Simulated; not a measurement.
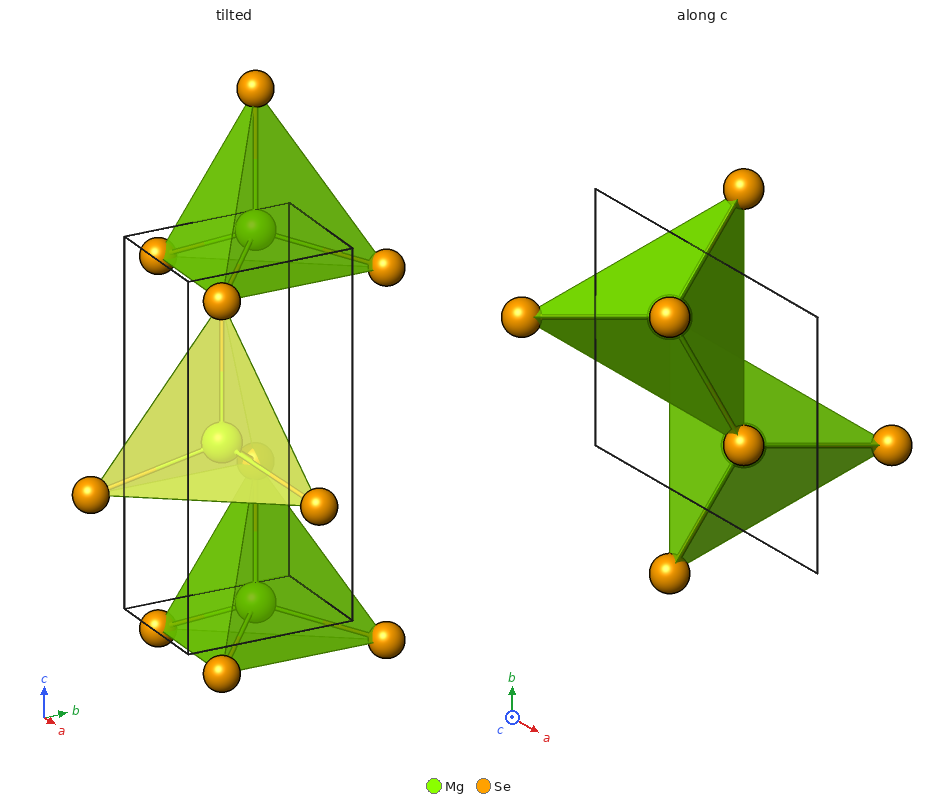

A polyhedral picture of a crystal structure, seen slightly off an axis and along the c axis. The wireframe shows the conventional unit cell. A few atoms beyond the faces are included.

MgSe, wurtzite, space group P6_3mc (No. 186), a = 4.223 Å, b = 4.223 Å, c = 6.812 Å, α = 90.00°, β = 90.00°, γ = 120.00°. It goes back to a structure type filled with these elements by a generator (whether the compound takes this form wasn't checked). Earlier steps of the study may have refined or changed the cell and positions. The program was used for an electronic-structure calculation on it.

This one geometry was computed with an electronic-structure code (DFT, plane waves, PAW) at three levels of theory: r2SCAN, HSE06 and PBE. It was relaxed beforehand with r2SCAN.

Question: How does the band gap change with the level of theory?

Answer: PBE: a gap of 2.66 eV, direct; r2SCAN: a gap of 3.35 eV, direct; HSE06: a gap of 3.63 eV, direct.

Question: Collect the results in a table.

Answer:
| level | cutoff (eV) | k-mesh of the run's cell | gap (eV) | pressure (GPa) |
| --- | --- | --- | --- | --- |
| r2SCAN | 500 | 12×12×4 | 3.35 | 0.0 |
| HSE06 | 420 | 6×6×4 | 3.63 | 0.1 |
| PBE | 420 | 12×12×4 | 2.66 | 1.1 |

Gaps are taken on the k-mesh, the band path or extra points of each run.

Wall-clock times with 4 atoms in the input: PBE single point, 31 s; r2SCAN single point, 62 s; HSE06 single point, 11 min. They ran on 2 threads (processor not recorded). The times give a sense of scale, and aren't a controlled comparison. The program was a development build.
